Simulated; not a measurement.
**A series of single points on CrN**

System: CrN (2 atoms in the cell).
Method: Kohn-Sham DFT of a periodic cell, PBE, built-in PAW, spin-polarised.

The 5 runs differ only in the geometry, by an even scaling of the cell at fixed fractional positions. The structure was built on a prototype by a generator; it need not be a known phase.

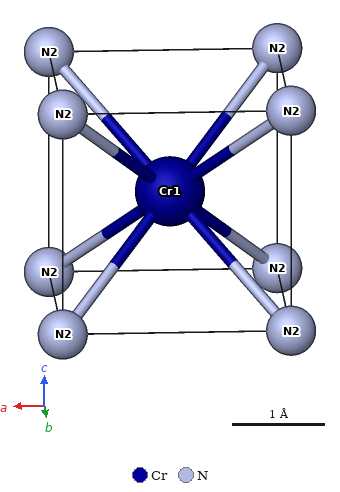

Figure 1. The structure of run 3 (ball-and-stick view of the cell of the calculation, seen at an oblique angle; atoms are numbered from 1 in the order of the input).

## Input of run 3
```yaml
crystal:
  lattice:
    - [2.491852647, 0.0, 0.0]
    - [0.0, 2.491852647, 0.0]
    - [0.0, 0.0, 2.491852647]
  atoms:
    - { symbol: Cr, position: [0.5, 0.5, 0.5], spin: 3.0 }
    - { symbol: "N", position: [0.0, 0.0, 0.0] }
hamiltonian:
  xc: pbe
  pseudopotentials: { kind: paw }
magnetization:
  spin_polarized: true
kpoints:
  mp_grid: { grid: [11, 11, 11] }
scf:
  occupations: { method: fermi_dirac, width: 0.05 }
output:
  forces: true
  stress: true
  eigenvalues: true
```

Command:
```bash
dft run input.yaml --threads 2 --pin off --max-ram 5632MiB --backend cpu --events-out ev --progress --plain --runs-dir out
```

Lattice vectors (Å) and fractional positions of run 3:
```
   2.491853    0.000000    0.000000
   0.000000    2.491853    0.000000
   0.000000    0.000000    2.491853
Cr  0.500000  0.500000  0.500000
N   0.000000  0.000000  0.000000
```

Run 4 differs from it as follows:
```diff
-    - [2.491852647, 0.0, 0.0]
-    - [0.0, 2.491852647, 0.0]
-    - [0.0, 0.0, 2.491852647]
+    - [2.5253043252, 0.0, 0.0]
+    - [0.0, 2.5253043252, 0.0]
+    - [0.0, 0.0, 2.5253043252]
```

## Results, with one run withheld

```tsv
run	volume per atom (Å³)	free energy per atom, from the lowest run given (meV)	pressure (GPa)
1	7.421	27.85	22.26
2	7.578	10.01	13.98
3	7.736	0.00	6.52
4	8.052	?	?
5	8.210	8.61	−11.23
```

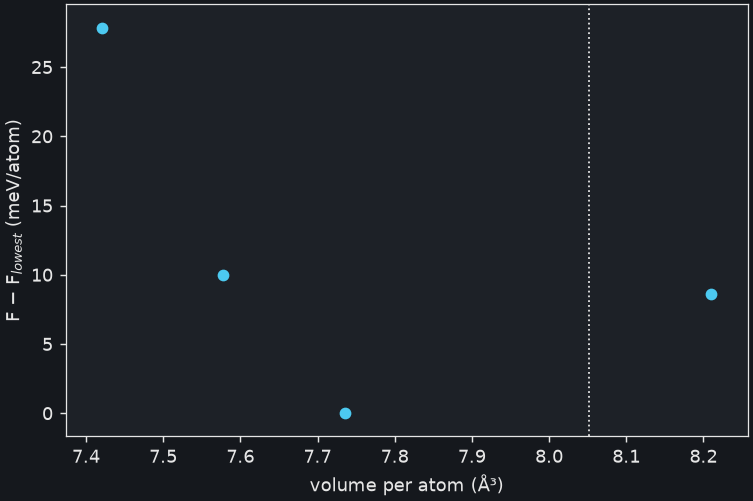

Figure 2. Free energy per atom of the runs given; the dotted line marks run 4.

Fit the runs given and predict run 4.

A quadratic polynomial in V^(−2/3) (the Birch–Murnaghan form), fitted to the 4 runs given, misses them by at most 0.09 meV per atom. With x = V^(−2/3) − 0.25585 Å⁻², it reads F = 0.31572 + 1993.4 x + 2.7763e+05 x² (meV per atom). At run 4 it gives −0.17 meV per atom, and the run itself gives 0.02. The slope of the fit gives a pressure −dF/dV of −6.12 GPa there, and the run prints −6.07 GPa. The two needn't agree exactly: the fit is approximate, and the printed stress carries an error of its own. The fit has its minimum at 7.893 Å³ per atom, where V d²F/dV² gives 319 GPa: the bulk modulus at this level, since symmetry fixes the shape and the positions.

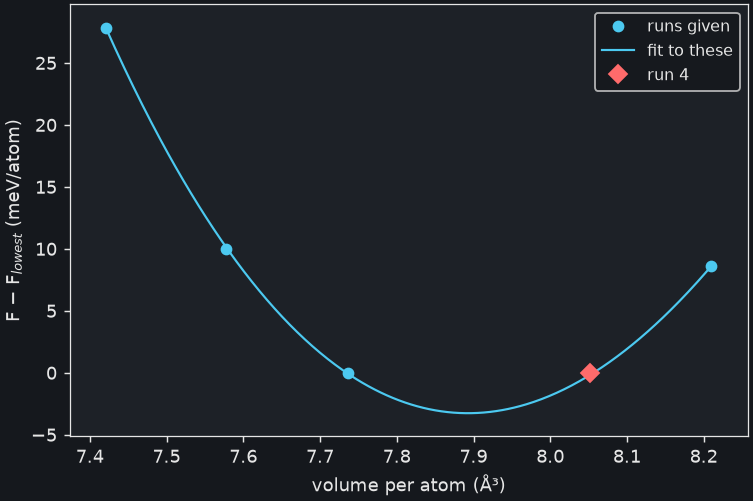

Figure 3. The fit and the withheld run.

## Output, shortened to warnings, some set-up lines, iterations and results (run 4)
```
Basis set: ecut = 420 eV, 305 PW (Γ), exchange–correlation on 36×36×36 points (8 copies of the dense FFT grid, shifted against one another)
Symmetry: 48 space group operations
k-points: 56 of 1331
Initial density: superposition of atomic densities (chi_scale 0.1, normalization cell, long waves kept (reshape's long-wave potential 0.00 eV rms))
[...]
SCF iter   1: F=—  HF=-3762.897860 eV  |F-HF|=—  |Δ(HF+E_count)|=         —  Δρ=1.82e-1 (↑1.82e-1 ↓8.07e-2)  dr2=3.90e0  dr2_m=2.09e0  M=1.065 μB ∫|m|=1.226 μB  β_m=0.30  …
SCF iter   2: F=—  HF=-3761.799413 eV  |F-HF|=—  |Δ(HF+E_count)|=    1.10e0  Δρ=1.07e-1 (↑1.07e-1 ↓6.21e-2)  dr2=8.61e-1  dr2_m=9.39e-1  M=1.055 μB ∫|m|=1.257 μB  β_m=0.50  …
SCF iter   3: F=—  HF=-3761.404431 eV  |F-HF|=—  |Δ(HF+E_count)|=   3.95e-1  Δρ=3.43e-2 (↑3.43e-2 ↓2.02e-2)  dr2=1.34e-1  dr2_m=9.11e-2  M=0.966 μB ∫|m|=1.215 μB  β_m=0.54  …
SCF iter   4: F=—  HF=-3761.354005 eV  |F-HF|=—  |Δ(HF+E_count)|=         —  Δρ=3.50e-3 (↑2.72e-3 ↓3.50e-3)  dr2=2.20e-3  dr2_m=4.83e-4  M=0.904 μB ∫|m|=1.187 μB  β_m=0.54  …
SCF iter   5: F=—  HF=-3761.376158 eV  |F-HF|=—  |Δ(HF+E_count)|=   2.22e-2  Δρ=2.48e-3 (↑1.75e-3 ↓2.48e-3)  dr2=1.65e-3  dr2_m=3.10e-4  M=0.896 μB ∫|m|=1.180 μB  β_m=0.77  …
SCF iter   6: F=—  HF=-3761.390212 eV  |F-HF|=—  |Δ(HF+E_count)|=   1.41e-2  Δρ=9.57e-4 (↑8.92e-4 ↓9.57e-4)  dr2=3.00e-4  dr2_m=4.60e-6  M=0.891 μB ∫|m|=1.176 μB  β_m=0.74  …
SCF iter   7: F=—  HF=-3761.390060 eV  |F-HF|=—  |Δ(HF+E_count)|=   1.51e-4  Δρ=5.64e-4 (↑4.37e-4 ↓5.64e-4)  dr2=1.76e-4  dr2_m=3.61e-6  M=0.890 μB ∫|m|=1.174 μB  β_m=0.71  …
SCF iter   8: F=—  HF=-3761.390147 eV  |F-HF|=—  |Δ(HF+E_count)|=   8.70e-5  Δρ=4.97e-4 (↑4.97e-4 ↓1.91e-4)  dr2=6.16e-5  dr2_m=3.74e-6  M=0.889 μB ∫|m|=1.173 μB  β_m=0.53  …
SCF iter   9: F=—  HF=-3761.390136 eV  |F-HF|=—  |Δ(HF+E_count)|=   1.10e-5  Δρ=2.36e-4 (↑2.36e-4 ↓8.15e-5)  dr2=1.24e-5  dr2_m=9.80e-7  M=0.889 μB ∫|m|=1.173 μB  β_m=0.77  …
SCF iter  10: F=—  HF=-3761.390132 eV  |F-HF|=—  |Δ(HF+E_count)|=   3.73e-6  Δρ=5.41e-5 (↑5.41e-5 ↓1.95e-5)  dr2=6.97e-7  dr2_m=4.83e-8  M=0.889 μB ∫|m|=1.174 μB  β_m=0.83  …
SCF iter  11: F=—  HF=-3761.390132 eV  |F-HF|=—  |Δ(HF+E_count)|=   2.06e-7  Δρ=6.07e-6 (↑6.07e-6 ↓2.16e-6)  dr2=9.12e-9  dr2_m=6.44e-10  M=0.890 μB ∫|m|=1.174 μB  β_m=0.92  …
SCF iter  12: F=-3761.390132 eV  HF=-3761.390132 eV  |F-HF|=6.65e-10  |Δ(HF+E_count)|=   2.51e-9  Δρ=1.10e-6 (↑1.10e-6 ↓9.24e-7)  dr2=7.12e-10  dr2_m=3.36e-12  M=0.890 μB …
SCF 1 converged in 12 iterations: F = -3761.390132 eV  dr2 = 7.12e-10
SCF converged after 12 iterations
Magnetization: 0.8895 μB (9.9448 up, 9.0552 down)
Absolute magnetization: 1.1738 μB (∫|ρ↑−ρ↓|, with the PAW one-centre terms)
Spin contamination: 0.0279 ħ² per cell (⟨S²⟩ above its minimum at these occupations)
Per-site moments (μB) at R_I (Å): [(0.9124442132284301, 0.9021283003878416), (-0.13804910875246412, 0.9021283003878416)]
Free energy (F): -3761.390132 eV
Harris-Foulkes:  -3761.390132 eV  (|F-HF|=6.65e-10)
Internal energy: -3761.379123 eV  (E = F + TS)
E sigma→0 (E₀):  -3761.384628 eV
Entropy (-TS):   -0.011009 eV (-5.504 meV/atom)
Fermi energy:    19.187818 eV
--- Per-component energies (eV) ---
  E_band       = -106.742211
  E_kinetic    = 473.930245
  E_local      = -1268.399014  (includes V_loc(G=0)·N_el)
  E_nonlocal   = 125.175368
  E_hartree    = 537.979461
  E_xc         = -200.161755
  E_vxc        = -255.221494  (∫ρ·V_xc dr)
  E_paw        = -1322.067575  (= ΣΔE_a)
  E_vpaw       = -258.187594  (= ΣTr[D̂ρ^β])
  E_aug_tail   = 0.000460  (compensation charges beyond the density's cutoff)
  E_ewald      = -2107.836312
  E_smearing   = -0.011009  (= −TS)
  E_closure    = -0.000000  (closes the sum)
  Σ components = -3761.390132   (vs F -3761.390132, Δ=0.00e0)
--- Forces (eV/Å), atoms counted from 1 ---
  atom   1  Cr     0.00000000     0.00000000     0.00000000
  atom   2  N     -0.00000000    -0.00000000    -0.00000000
  max |Σ_I F_I| component: 4.10e-29 eV/Å
--- Stress (GPa, compression-positive) ---
       -6.066675       0.000000       0.000000
        0.000000      -6.066675       0.000000
        0.000000       0.000000      -6.066675
  P = ⅓ Tr σ = -6.0667 GPa (-60.667 kbar)
```
